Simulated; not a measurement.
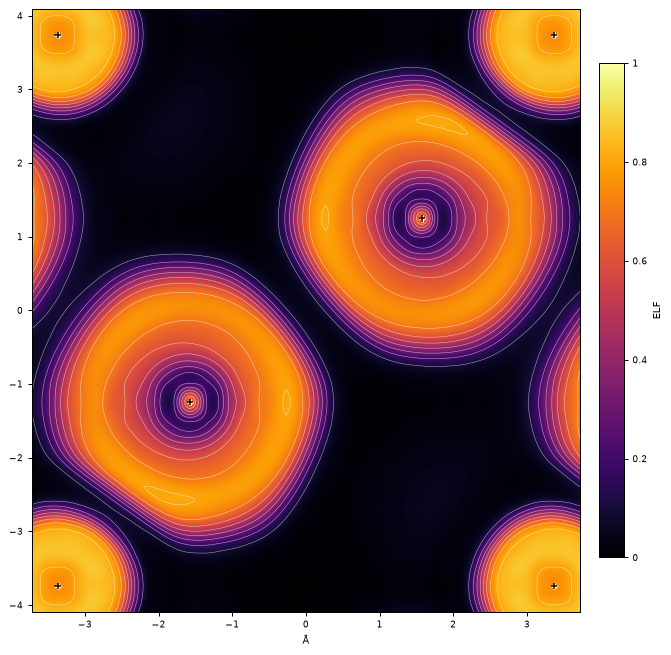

The ELF on a plane through atoms (crosses mark nuclei in the plane).

These are results of DFT, HSE06, plane waves, PAW, not measurements.

Candidates:
A. CdTe, a = 3.76 Å, b = 3.76 Å, c = 3.76 Å, α = 90.00°, β = 90.00°, γ = 90.00°. Space group Pm-3m; started from the CsCl prototype, which need not be the ambient phase.
B. SrO, a = 4.95 Å, b = 4.95 Å, c = 4.95 Å, α = 90.00°, β = 90.00°, γ = 90.00°. Space group Fm-3m; started from the rocksalt prototype, which need not be the ambient phase; changed on purpose from its base cell (hydrostatic strain -4.0%); computed pressure about 14 GPa in this cell.
C. CaI2, a = 4.32 Å, b = 4.32 Å, c = 6.74 Å, α = 90.00°, β = 90.00°, γ = 120.00°. Space group P-3m1; started from the 1T (CdI2) bulk prototype, which need not be the ambient phase; changed on purpose from its base cell (hydrostatic strain -3.3%); computed pressure about 3 GPa in this cell.

Question: Which candidate gave the map?

Answer: Candidate C: CaI2 on the (110) plane of the conventional cell, which holds Ca and I. Ca–I (3.08 Å): the ELF peaks at about 0.80 in the valence shell of I, 1.3 Å from its nucleus, and falls to about 0.10 next to Ca: an ionic contact with no shared pair.

Run times: 3 timed runs behind this (HSE06 single point; inputs of 2 to 3 atoms) took 8.6 to 67 s of wall time each, on 2 to 4 threads (processor not recorded). Launch command of the longest: `dft run input.yaml --threads 4 --pin off --max-ram 3686MiB --backend cpu --events-out ev --progress --plain --runs-dir out`. The program was a development build.
